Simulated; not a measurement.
System: Cd$_{5}$HgTe$_{6}$.

Input file:

```
crystal:
  lattice:
    - [4.713162617, 0.0, 0.0]
    - [0.0, 4.713162617, 0.0]
    - [0.0, 0.0, 19.6574825423]
  atoms:
    - { symbol: Cd, position: [0.0, 0.0, 0.8328513981] }
    - { symbol: Cd, position: [0.0, 0.0, 0.1671486019] }
    - { symbol: Cd, position: [0.5, 0.5, 0.3336179798] }
    - { symbol: Cd, position: [0.0, 0.0, 0.5] }
    - { symbol: Cd, position: [0.5, 0.5, 0.6663820202] }
    - { symbol: Hg, position: [0.5, 0.5, 0.0] }
    - { symbol: Te, position: [0.5, 0.0, 0.0842474974] }
    - { symbol: Te, position: [0.0, 0.5, 0.2504279232] }
    - { symbol: Te, position: [0.5, 0.0, 0.416820277] }
    - { symbol: Te, position: [0.0, 0.5, 0.583179723] }
    - { symbol: Te, position: [0.5, 0.0, 0.7495720768] }
    - { symbol: Te, position: [0.0, 0.5, 0.9157525026] }
basis:
  ecutwfc: 420
kpoints:
  mp_grid: { grid: [8, 8, 2] }
hamiltonian:
  xc: pbe
scf:
  occupations: { method: gaussian, width: 0.01 }
output:
  forces: true
  stress: true
  eigenvalues: true
  write_density: true
  write_potential: true
  elf: true
  volumetric_format: npy
relax:
  adjacent_minimum: "off"
  f_tol: 0.01
  max_steps: 80
  cell: { stress_tol: 0.05 }
```

Command:

```sh
dft run input.yaml --threads 1 --pin off --max-ram 2560MiB --backend cpu --events-out ev --progress --plain --runs-dir out
```

Below, planes, directions and counts refer to the conventional cell (a = 4.68 Å, b = 4.68 Å, c = 19.87 Å, α = 90.00°, β = 90.00°, γ = 90.00°).

The fields are those of the run's last geometry, not of the input's.

Space group P-4m2; a structure generated by program, which may or may not match a known phase.

Method: DFT PBE, scalar-relativistic, plane waves, PAW.

Question: What will maps of the valence pseudo-density and electron localisation function show?

Answer: Cd–Te (2.87 Å): ρ at the midpoint is about 0.32 e/Å³; the ELF is about 0.50 at the midpoint and 0.15 at its lowest between the atoms.
Hg–Te (2.88 Å): the density is about 0.34 e/Å³ at the midpoint; the ELF is about 0.40 at the midpoint and 0.25 at its lowest between the atoms.

Question: Does the calculation make it a metal, or give it a gap?

Answer: It is gapped, with a Kohn–Sham gap of 0.30 eV at the computed k-points, an upper bound to the gap of this method.

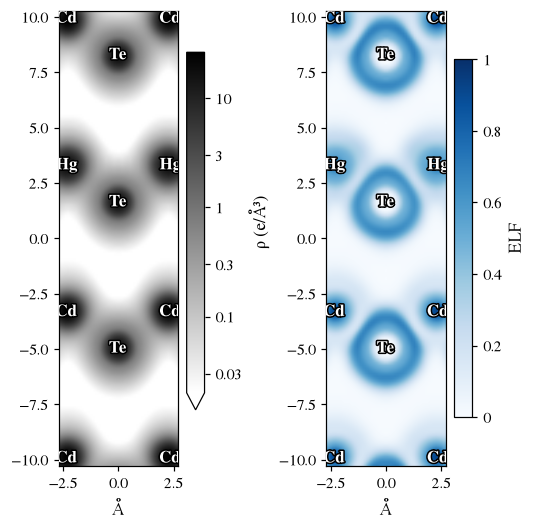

Computed valence pseudo-density and electron localisation function on the (010) plane of the conventional cell, in this order. 

Cost: the PBE cell relaxation behind this (12 atoms in its input) took 9.1 min of wall time on one thread of Intel Xeon Platinum 8375C (Ice Lake), with a peak memory of 1.5 GiB. The host was shared with other jobs. The program was a development build.
